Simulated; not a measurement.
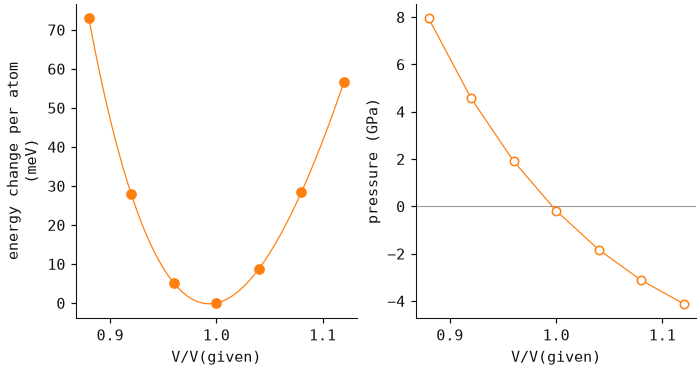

Method: plane-wave DFT, scalar-relativistic PAW made under PBE with cores redone for the functional, no dispersion; the given relaxed cell is scaled uniformly, energy at zero smearing counts from the unscaled cell, pressure at the given Fermi-Dirac smearing is positive in compression. Level: RPBE, no spin polarisation.

wave cutoff 420 eV; smearing width 0.1 eV; k mesh 8×8×11.

Cell as given: a = 5.605 Å, b = 5.605 Å, c = 3.291 Å, α = 90.00°, β = 90.00°, γ = 120.00°; 3 atoms.

Caption: Energy change per atom and pressure against V/V(given) for Te, space group P6/mmm (No. 191).

V(given) is 29.85 Å³/atom.

A third-order Birch–Murnaghan fit gives V0 = 29.65 Å³/atom, B0 = 47.8 GPa and B′ = 4.9. The energy change per atom is 72.95 meV at V/V(given) 0.88 and 56.50 meV at 1.12; the lowest computed point is at V/V(given) 1.00 (0.00 meV). The pressure falls from 7.95 GPa at V/V(given) 0.88 to −4.12 GPa at 1.12, and changes sign near 1.00.

Run times: 7 timed runs behind this (RPBE equation of state; inputs of 3 atoms) took 3.6 to 6.1 s of wall time each (median 3.7 s), on 2 threads (processor not recorded). The program was a development build.
